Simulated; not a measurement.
Consider LuSb.

Input file:

```
crystal:
  lattice:
    - [0.0, 3.0449949675, 3.0449949675]
    - [3.0449949675, 0.0, 3.0449949675]
    - [3.0449949675, 3.0449949675, 0.0]
  atoms:
    - { symbol: Lu, position: [0.5, 0.5, 0.5] }
    - { symbol: Sb, position: [0.0, 0.0, 0.0] }
basis:
  ecutwfc: 500
  ecutrho_ratio: 4
kpoints:
  mp_grid: { grid: [10, 10, 10] }
hamiltonian:
  xc: r2scan
scf:
  occupations: { method: gaussian, width: 0.05 }
output:
  forces: true
  stress: true
  eigenvalues: true
  populations: true
  hubbard: { sites: [{ species: Lu, l: f }] }
  write_density: true
  write_potential: true
  elf: true
  volumetric_format: npy
```

Launched as:

```sh
dft run input.yaml --threads 2 --pin off --max-ram 2662MiB --backend cpu --events-out ev --progress --plain --runs-dir out
```

Below, planes, directions and counts refer to the conventional cell (a = 6.09 Å, b = 6.09 Å, c = 6.09 Å, α = 90.00°, β = 90.00°, γ = 90.00°).

Space group Fm-3m; started from the rocksalt prototype, which need not be the ambient phase.

Computed with DFT r2SCAN, scalar-relativistic, plane waves, PAW.

What will maps of the valence pseudo-density and electron localisation function show?

Answer. Lu–Sb (3.04 Å): ρ is about 0.24 e/Å³ halfway; the ELF peaks at about 0.65 in the valence shell of Sb, 1.3 Å from its nucleus, and is about 0.50 at the midpoint.

Does the calculation give a band gap?

Answer. It has no gap at the Fermi level in this calculation.

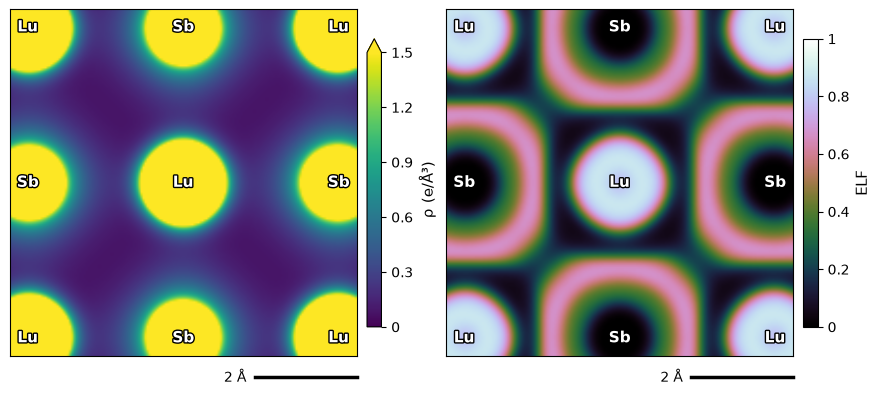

Computed valence pseudo-density and electron localisation function on the (010) plane of the conventional cell, in this order. 

Core electrons are frozen (PAW), and the valence fields are smoothed inside the atomic spheres.

Timing: the r2SCAN single point behind this (2 atoms in its input) took 14 s of wall time on 2 threads of Arm Neoverse N1, with a peak memory of 0.59 GiB. The host was shared, so the time is rough. The program was a development build.
